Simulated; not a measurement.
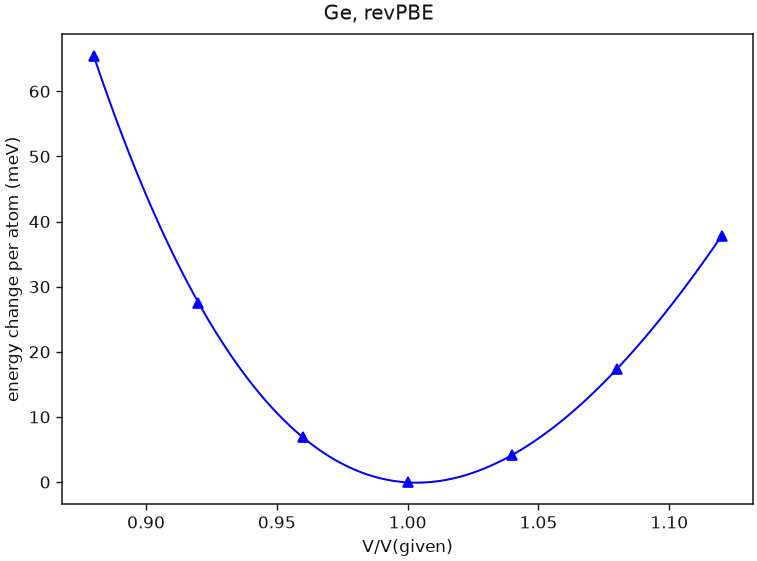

Plotted: energy change per atom against V/V(given) for Ge, space group P6_3/mmc (No. 194).

Structure:
```
CELL_PARAMETERS angstrom
3.08559 0.00000 0.00000
-1.54279 2.67220 0.00000
0.00000 0.00000 4.77982
ATOMIC_POSITIONS crystal
Ge 0.33333 0.66667 0.25000
Ge 0.66667 0.33333 0.75000
```

Calculation: plane-wave DFT, scalar-relativistic PAW made under PBE with cores redone for the functional, no dispersion; the given relaxed cell is scaled uniformly, energy at zero smearing counts from the unscaled cell, pressure at the given Fermi-Dirac smearing is positive in compression. Level: revPBE, no spin polarisation.

wave cutoff 420 eV; smearing width 0.1 eV; k mesh 13×13×8.

V(given) is 19.71 Å³/atom.

From this curve and the settings, what does the calculation give for the pressure at the same points?

The pressure falls from 10.04 GPa at V/V(given) 0.88 to −4.92 GPa at 1.12, and changes sign near 1.00.

```
V/V(given)  pressure (GPa)
      0.88           10.04
      0.92            6.00
      0.96            2.79
      1.00            0.23
      1.04           -1.85
      1.08           -3.53
      1.12           -4.92
```

Timing: 7 timed runs behind this (revPBE equation of state; inputs of 2 atoms) needed 1.4 to 2 s of wall time each (median 1.6 s), on 2 threads of Arm Neoverse V2. Launch command: `dft run input.yaml --threads 2 --pin off --max-ram 5120MiB --backend cpu --events-out ev --progress --plain --runs-dir out`. The hosts were shared, so the times are rough. The program was a development build.
